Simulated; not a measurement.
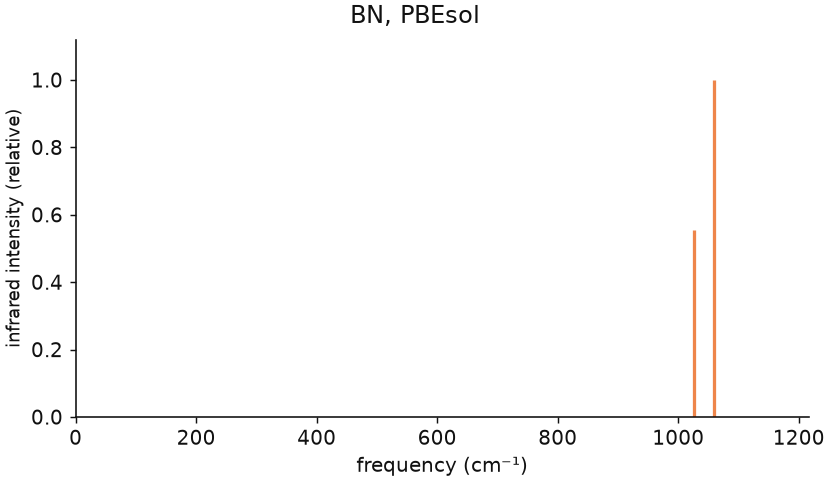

Calculation: perturbation theory at the zone centre of a relaxed insulator, optical modes (intensities summed over a level), dielectric tensors and Born charges, a negative frequency is imaginary, spin-unpolarised plane waves. Level: PBEsol.

- periodic directions: 3
- potentials: PAW
- wave cutoff: 420 eV
- k mesh: 9×9×6

The given structure:
```
B N
1.0
     2.54101    0.00000    0.00000
    -1.27050    2.20058    0.00000
     0.00000    0.00000    4.20331
B N
2 2
Direct
  0.33333 0.66667 0.00027
  0.66667 0.33333 0.50027
  0.33333 0.66667 0.37473
  0.66667 0.33333 0.87473
```

Caption: Infrared spectrum of the zone-centre phonons for BN, space group P6_3mc (No. 186) (cell built by us, not taken from a database). The spectrum is scaled to its strongest line. These are zero-field (TO) frequencies; inactive modes don't show.

The strongest infrared line is at 1059.6 cm⁻¹, followed by 1026.7 (56 % of it).

Cost: the PBEsol phonon run behind this took 16 s on 4 threads of AMD EPYC 7R43 (Zen 3), with a peak memory of 0.53 GiB. Command: `dft run input.yaml --threads 4 --pin off --max-ram 7372MiB --backend cpu --events-out ev --progress --plain --runs-dir out`. The host was shared, so the time is rough. The program was a development build.
